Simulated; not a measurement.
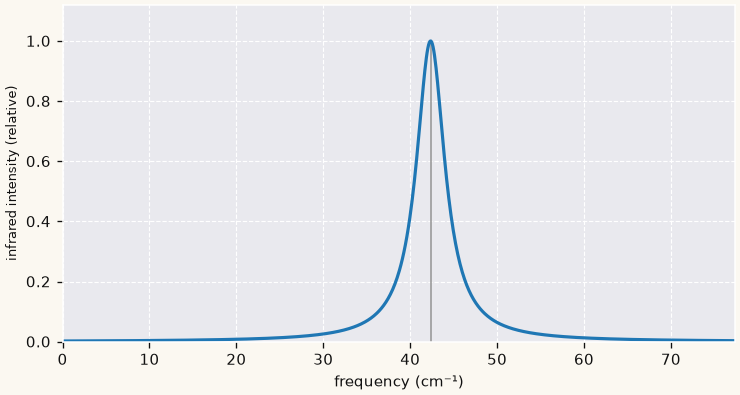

**Figure.** Infrared spectrum of the zone-centre phonons for MgI₂, space group Fm-3m (No. 225) (cell built by us, not taken from a database). Lines are broadened by Lorentzians of 4 cm⁻¹ full width; the spectrum is scaled to its strongest line. These are zero-field (TO) frequencies; inactive modes don't show.

The strongest infrared line is at 42.4 cm⁻¹, the only infrared-active level.

Method: perturbation theory at the zone centre of a relaxed insulator, optical modes (intensities summed over a level), dielectric tensors and Born charges, a negative frequency is imaginary, spin-unpolarised plane waves. Level: PBEsol.

periodic directions 3; potentials PAW; wave cutoff 420 eV; k mesh 6×6×6.

The given structure:
```
CELL_PARAMETERS angstrom
0.00000 3.70678 3.70678
3.70678 0.00000 3.70678
3.70678 3.70678 0.00000
ATOMIC_POSITIONS crystal
Mg 0.00000 0.00000 0.00000
I 0.25000 0.25000 0.25000
I 0.75000 0.75000 0.75000
```

Keep in mind: response not fully shown to be converged on the k mesh.

The PBEsol phonon run behind this took 57 s on 2 threads of Arm Neoverse V2, with a peak memory of 0.81 GiB. The command was `dft run input.yaml --threads 2 --pin off --max-ram 2211MiB --backend cpu --events-out ev --progress --plain --runs-dir out`. The host was shared, so the time is rough. The program was a development build.
